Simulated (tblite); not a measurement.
## SnI$_{2}$: single-point calculation

- system: SnI$_{2}$ (Fm-3m, 3 atoms in the cell)
- method: with the settings of its input (tblite 0.8.0)

The structure was built on a prototype by a generator. The geometry comes from this level: r2SCAN. It belongs to a series of runs on one base structure; here: cluster = 2x2x2.

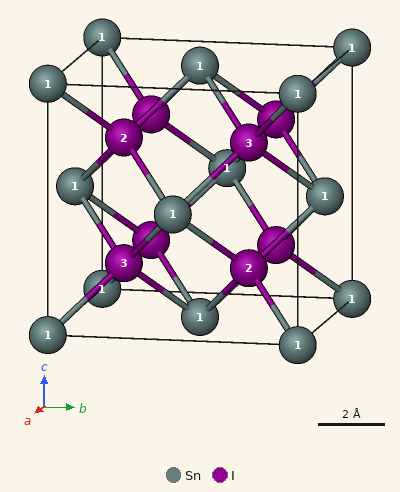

Fig. 1: The structure as given in the input (ball-and-stick view of the cell 4 times as large as that of the calculation, set on its symmetry axes, seen slightly off an axis; atoms are numbered from 1 in the order of the input).

**Input file**
```python
import json
from ase import Atoms
from ase.build import make_supercell
from ase.units import Bohr, GPa, Hartree
from tblite.interface import Calculator

atoms = Atoms(['Sn', 'I', 'I'],
              cell=[[0.0, 3.91440203, 3.91440203], [3.91440203, 0.0, 3.91440203], [3.91440203, 3.91440203, 0.0]],
              scaled_positions=[[0.0, 0.0, 0.0], [0.25, 0.25, 0.25], [0.75, 0.75, 0.75]],
              pbc=True)
cluster = make_supercell(atoms, [[-2, 2, 2], [2, -2, 2], [2, 2, -2]])
calc = Calculator('GFN2-xTB', cluster.numbers, cluster.positions / Bohr, lattice=cluster.cell[:] / Bohr, periodic=cluster.pbc)
calc.set('temperature', 0.02 / Hartree)
calc.set('max-iter', 150)
res = calc.singlepoint()
levels = res.get('orbital-energies') * Hartree
nv = round(res.get('orbital-occupations').sum() / 2)
cells = len(cluster) // len(atoms)
out = {'energy_per_cell': res.get('energy') * Hartree / cells, 'homo': levels[nv - 1], 'lumo': levels[nv],
       'stress': (-res.get('virial') * Hartree / cluster.get_volume() / GPa).tolist(), 'charges': res.get('charges')[:len(atoms)].tolist(), 'electrons': 2 * nv / cells}
json.dump(out, open('results.json', 'w'))
for key, value in out.items():
    print(key, value)
```

Machine: 1 thread of Arm Neoverse V2, 24 GiB of memory available, shared host.

Launch command:
```bash
python run.py
```

**What the program printed**
```
------------------------------------------------------------
  cycle        total energy    energy error   density error
------------------------------------------------------------
      1     -289.0336872066  -2.8919545E+02   3.2170454E-01
      2      349.3406448837   6.3837433E+02   1.3345332E+00
      3     -312.6745799732  -6.6201522E+02   1.6663609E-01
      4     -316.8747548694  -4.2001749E+00   8.4179793E-02
      5     -317.0994296454  -2.2467478E-01   5.9682807E-02
      6     -317.6483058144  -5.4887617E-01   3.5093157E-02
      7     -317.9680280937  -3.1972228E-01   5.5608775E-03
      8     -317.9743215735  -6.2934798E-03   1.5375427E-03
      9     -317.9658090851   8.5124884E-03   5.6658013E-03
     10     -317.9644702243   1.3388609E-03   6.2135471E-03
     11     -317.9732356222  -8.7653979E-03   2.3720991E-03
     12     -317.9744840139  -1.2483917E-03   2.1010418E-04
     13     -317.9744914429  -7.4290149E-06   6.7130103E-05
     14     -317.9744920189  -5.7598447E-07   2.3779085E-05
     15     -317.9744920322  -1.3343936E-08   2.2754876E-05
     16     -317.9744921008  -6.8639167E-08   1.7060131E-05
------------------------------------------------------------

 total:                                   7.409 sec
energy_per_cell -270.39145782681345
homo -10.735938080505196
lumo -7.1064324086361115
stress [[1.2403233753389524, -4.635538146001503e-07, -4.6355380663125864e-07], [-4.6355381447847336e-07, 1.2403233753389404, -4.6355381707368305e-07], [-4.635538066361572e-07, -4.6355381705461596e-07, 1.2403233753389418]]
charges [0.6369742840356426, -0.31848573038900313, -0.31848425351959303]
electrons 18.0
```

**Summary**

| quantity | value |
| --- | --- |
| outcome | converged |
| space group (tolerance 0.01 Å) | Fm-3m (225) |
| electrons treated | 18 |
| total energy | −270.3915 eV |
| band gap | 3.63 eV |
| pressure | 1.24 GPa |
| wall time | 8 s |
| peak memory | 0.19 GiB |

**Notes**

Settings chosen away from the usual ones: cluster = 2x2x2.
